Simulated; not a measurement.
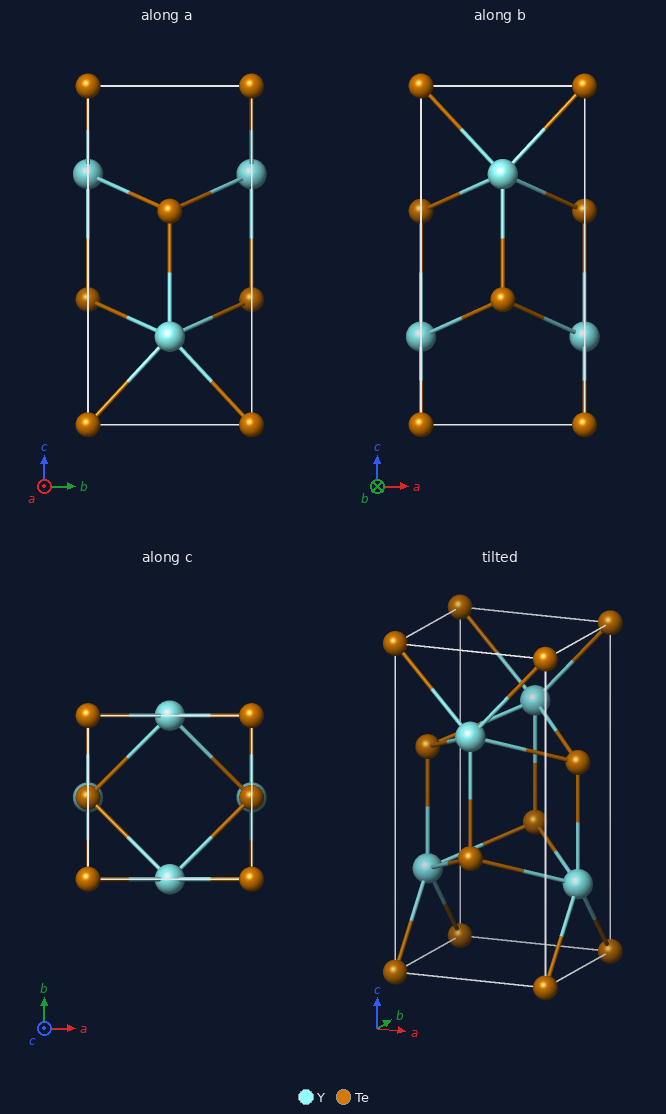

The image is a ball-and-stick drawing of a crystal, viewed along the a axis, along the b axis, along the c axis and slightly off an axis. The parallelepiped is the conventional unit cell.

Lattice parameters: a = 4.2422 Å, b = 4.2422 Å, c = 8.7865 Å, α = 90.000°, β = 90.000°, γ = 90.000°.

Question: Convert the drawing into a CIF in P1 with every atom of the cell, with free fractional coordinates to two decimals.

Answer:
```cif
data_structure
_symmetry_space_group_name_H-M 'P 1'
_symmetry_Int_Tables_number 1
_cell_length_a 4.2422
_cell_length_b 4.2422
_cell_length_c 8.7865
_cell_angle_alpha 90.000
_cell_angle_beta 90.000
_cell_angle_gamma 90.000
_cell_volume 158.13
loop_
_atom_site_label
_atom_site_type_symbol
_atom_site_fract_x
_atom_site_fract_y
_atom_site_fract_z
_atom_site_occupancy
Y1 Y 0.00 0.50 0.26 1
Y2 Y 0.50 0.00 0.74 1
Te1 Te 0.50 0.00 0.37 1
Te2 Te 0.00 0.50 0.63 1
Te3 Te 0.00 0.00 0.00 1
```

The cell started as a structure type filled with these elements by a generator (whether the compound takes this form wasn't checked). Earlier steps of the study may have refined or changed the cell and positions. An electronic-structure calculation with the program was run on it.

The PBE phonon run behind this needed 13 min (wall time) on one thread of AMD EPYC 9R45 (Zen 5), with a peak memory of 1.8 GiB. The command was `dft run input.yaml --threads 1 --pin off --max-ram 2560MiB --backend cpu --events-out ev --progress --plain --runs-dir out`. The host was shared with other jobs. The program was a development build.
